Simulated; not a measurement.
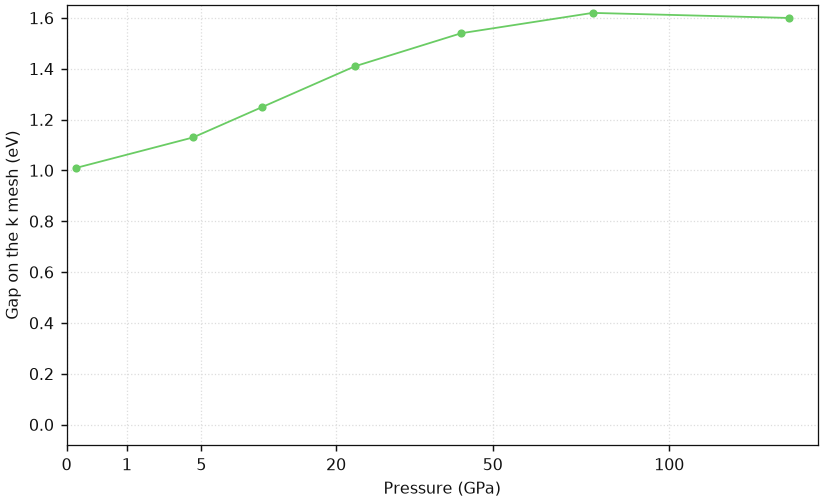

Smallest gap on the k mesh (the pressure axis goes as the square root).

System: zincblende CdS, space group F-43m, 2 atoms in the primitive cell; at the first point, cubic a = 5.824 Å, relaxed at zero pressure beforehand. The cell is squeezed uniformly and kept in this structure, whether or not it stays the stable one. Computed with an electronic-structure code: PBEsol, all-electron LAPW, no spin polarisation, no spin-orbit coupling, 11×11×11 k mesh, Fermi-Dirac smearing of 0.1 eV.

**How does the gap change along the series?**

The gap first widens from 1.01 eV to 1.62 eV at 76 GPa, then narrows to 1.60 eV at 144 GPa.

| pressure | gap (eV) | V/V0 |
| --- | --- | --- |
| 0 GPa | 1.01 | 1.00 |
| 4 GPa | 1.13 | 0.94 |
| 11 GPa | 1.25 | 0.88 |
| 23 GPa | 1.41 | 0.80 |
| 43 GPa | 1.54 | 0.72 |
| 76 GPa | 1.62 | 0.64 |
| 144 GPa | 1.60 | 0.55 |

LDA, GGA and most meta-GGA functionals understate gaps. The usual form of CdS is wurtzite, though both occur. A mesh with an odd division misses points of the zone boundary, where band edges can lie.

Timing: 7 timed runs behind this (inputs of 2 atoms) needed 24 to 42 s of wall time each (median 32 s), on one thread of Arm Neoverse V1. Launch command: `dft run input.yaml --threads 1 --pin off --max-ram 2048MiB --backend cpu --events-out ev --progress --plain --runs-dir out`. The hosts were shared with other jobs. The program was a development build.
